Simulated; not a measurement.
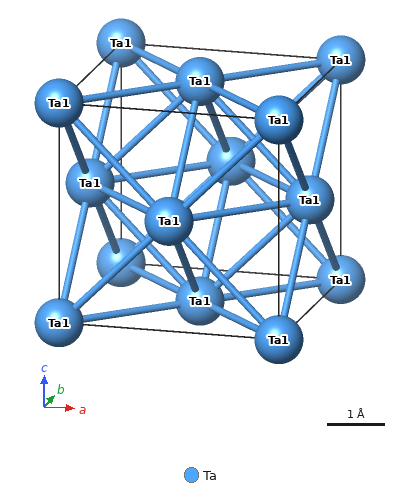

*The structure as given in the input (ball-and-stick view of the cell 4 times as large as that of the calculation, set on its symmetry axes, seen slightly off an axis; atoms are numbered from 1 in the order of the input). An atom can appear more than once, as a periodic image.*

Near neighbours in the periodic cell (some may lie outside the picture): Ta has 12 Ta at 2.85 Å.

**Run report: Ta, single-point calculation**

Ta (Fm-3m, 1 atom in the cell), computed with DFT, LDA, PAW with the program's default frozen-core files, scalar-relativistic, no spin polarisation.

Its volume is 0.92 times that of the source entry. It belongs to a series of runs on one base structure; here: volume scaled by 0.92, to set the pressure. Figures and captions count atoms from 1; the log counts them from 0 in places.

### Log
```
Engine: dft, aarch64-unknown-linux-gnu
Pseudopotentials: kind: paw
Pseudopotential: Ta, paw, valence charge 13, recommended cutoff 420 eV (normal), Ta.paw
Functional definition: SPW92
  exchange = slater_x
  correlation = pw_c
Crystal: 1 atoms, lattice volume = 16.339 Å³
Basis set: ecut = 420 eV, 331 PW (Γ)
Bands: 11, of which v1, the nominal top of the filled ones, is band 7 counted from 1 (6 counted from 0)
Symmetry: 48 space group operations
Space group: Fm-3m (ITA 225), of the structure as read, at distance tolerance 2.5e-5 Å
k-points: 165 of 4913
Non-local potential: Ta, projectors of the file, l = 0: 3, l = 1: 2, l = 2: 2, l = 3: 1
PAW form: soft (Blöchl's): semilocal exchange-correlation on the pseudo side does not see the compensation charge
PAW frozen core: Ta, regenerated for the run's functional, and the local potential with it (the file was generated under x = pbe(κ = 0.804, μ = 0.2195149727645171), c = pbe(β = 0.06672455060314922))
PAW one-centre angular grid: Ta, 590 points (default); XC on 64 Gauss nodes
Initial density: superposition of atomic densities (neutral atoms: chi_scale 0, normalization atom), corrected by the library's trained network
Initial wavefunctions: pseudopotential atomic-orbital guess
Functional: x = slater, c = lda
SCF iter   1: F=—  HF=-9682.250357 eV  |F-HF|=—  |Δ(HF+E_count)|=         —  Δρ=5.32e-3  dr2=3.93e-3  ethr=1.77e-3  ⟨swp⟩=5.5  Hψ=10255  notcnv=0
preconditioner: auto → none  [metal: Δε(μ)=0.016 eV  Ē_g=8.931 eV  σ=0.080 eV  W_gap=0.05  n_scr=0 (ndim 8)  ℏωp=20.5 eV  f_vac=0.000  D(μ)=1.11/eV (n_scr^D=14)]
SCF iter   2: F=—  HF=-9682.248919 eV  |F-HF|=—  |Δ(HF+E_count)|=   1.44e-3  Δρ=2.16e-3  dr2=3.92e-4  ethr=3.03e-5  ⟨swp⟩=1.4  Hψ=3324  notcnv=0
SCF iter   3: F=—  HF=-9682.248874 eV  |F-HF|=—  |Δ(HF+E_count)|=   4.52e-5  Δρ=4.89e-4  dr2=1.21e-5  ethr=3.02e-6  ⟨swp⟩=1.7  Hψ=1950  notcnv=0
SCF iter   4: F=—  HF=-9682.248875 eV  |F-HF|=—  |Δ(HF+E_count)|=   1.12e-6  Δρ=3.44e-5  dr2=4.98e-8  ethr=9.32e-8  ⟨swp⟩=1.5  Hψ=1956  notcnv=0
iter 5 did not close the SCF: its close was put off for the readings that it lacked (scf_convergence_deferred on its scf_iter line)
SCF iter   5: F=-9682.248875 eV  HF=-9682.248875 eV  |F-HF|=3.78e-10  |Δ(HF+E_count)|=   2.18e-8  Δρ=2.16e-6  dr2=5.08e-10  ethr=3.83e-10  ⟨swp⟩=2.1  Hψ=2326  notcnv=0
SCF iter   6: F=-9682.248875 eV  HF=-9682.248875 eV  |F-HF|=3.64e-12  |Δ(HF+E_count)|=  1.69e-10  Δρ=2.72e-7  dr2=3.97e-12  ethr=3.91e-12  ⟨swp⟩=1.3  Hψ=5347  notcnv=0
SCF 1 converged in 6 iterations: F = -9682.248875 eV  dr2 = 3.97e-12
  greatest PAW one-centre occupation: 1.000 electrons in one spin orbital (limit 2), on the Ta atom at site 0 (counted from 0), in its partial waves of l = 0
```

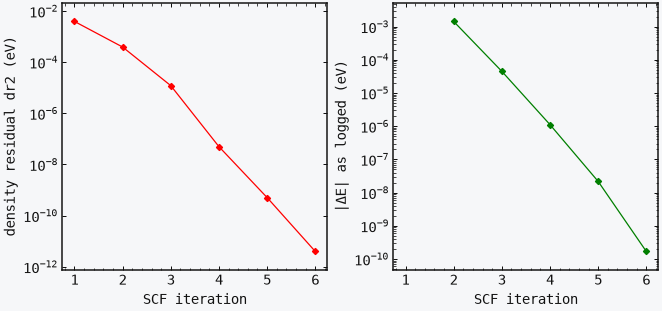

*Convergence of the self-consistent field: density residual dr2 and size of the energy change against the SCF iteration.*

The residual falls at every step.

```
SCF converged after 6 iterations
Free energy (F): -9682.248875 eV
Harris-Foulkes:  -9682.248875 eV  (|F-HF|=3.64e-12)
Internal energy: -9682.225477 eV  (E = F + TS)
E sigma→0 (E₀):  -9682.237176 eV
Entropy (-TS):   -0.023398 eV (-23.398 meV/atom)
Fermi energy:    20.876583 eV
--- Per-component energies (eV) ---
  E_band       = -78.652087
  E_kinetic    = 370.567972
  E_local      = -497.606941  (includes V_loc(G=0)·N_el)
  E_nonlocal   = 21.673729
  E_hartree    = 175.688776
  E_xc         = -218.294087
  E_vxc        = -205.925637  (∫ρ·V_xc dr)
  E_paw        = -8149.534416  (= ΣΔE_a)
  E_vpaw       = -118.738871  (= ΣTr[D̂ρ^β])
  E_aug_tail   = 0.000114  (compensation charges beyond the density's cutoff)
  E_ewald      = -1384.979528
  E_core_change = 0.258903  (= ΣΔE_core)
  E_smearing   = -0.023398  (= −TS)
  E_closure    = 0.000000  (closes the sum)
  Σ components = -9682.248875   (vs F -9682.248875, Δ=0.00e0)
--- Forces (eV/Å), atoms counted from 1 ---
  atom   1  Ta    -0.00000000     0.00000000     0.00000000
  max |Σ_I F_I| component: 1.23e-31 eV/Å
--- Stress (GPa, compression-positive) ---
       20.534052      -0.000000      -0.000000
       -0.000000      20.534052       0.000000
       -0.000000       0.000000      20.534052
  P = ⅓ Tr σ = 20.5341 GPa (205.341 kbar)
--- Band table (eV; the first three rows and the last of 165) ---
  k-point 0: bands = ["-46.3982", "-12.1910", "-12.1910", "-12.1910", "12.2196", "21.1777", "21.1777", "21.1777", "24.7553", "24.7553", "33.4367"]
  k-point 1: bands = ["-46.3927", "-12.2511", "-12.1982", "-12.1982", "12.3853", "21.0357", "21.2573", "21.2573", "24.6697", "24.6697", "33.7768"]
  k-point 2: bands = ["-46.3769", "-12.4208", "-12.2190", "-12.2190", "12.8589", "20.6812", "21.4601", "21.4601", "24.4834", "24.4834", "34.6488"]
  k-point 164: bands = ["-46.1787", "-13.2996", "-13.1992", "-12.7831", "17.5636", "19.2798", "19.8009", "23.1546", "28.3285", "31.7050", "33.1373"]
```

This output came from the following input.

### The input
```yaml
crystal:
  lattice:
    - [0.0, 2.014009128, 2.014009128]
    - [2.014009128, 0.0, 2.014009128]
    - [2.014009128, 2.014009128, 0.0]
  atoms:
    - { symbol: Ta, position: [0.0, 0.0, 0.0] }
kpoints:
  mp_grid: { grid: [17, 17, 17] }
scf:
  occupations: { method: fermi_dirac, width: 0.08 }
hamiltonian:
  xc: lda
  pseudopotentials: { kind: paw }
output:
  forces: true
  stress: true
  eigenvalues: true
```

Launch command:
```bash
dft run input.yaml --threads 1 --pin off --max-ram 3584MiB --backend cpu --events-out ev --progress --plain --runs-dir out
```

### Key numbers

```csv
quantity,value
outcome,converged
space group (tolerance 0.01 Å),Fm-3m (225)
electrons treated,13
free energy,−9682.2489 eV
Fermi energy,20.877 eV
pressure,20.53 GPa
largest force (length of the vector),under 0.001 eV/Å
hardware,"1 thread of Arm Neoverse V1, 24 GiB of memory available, shared host"
wall time,1.9 s
peak memory,0.28 GiB
```

### Remarks

Spin–orbit coupling is left out, which matters for Ta. The cell is under a pressure of 21 GPa at this level, so it is not at its volume of zero pressure.
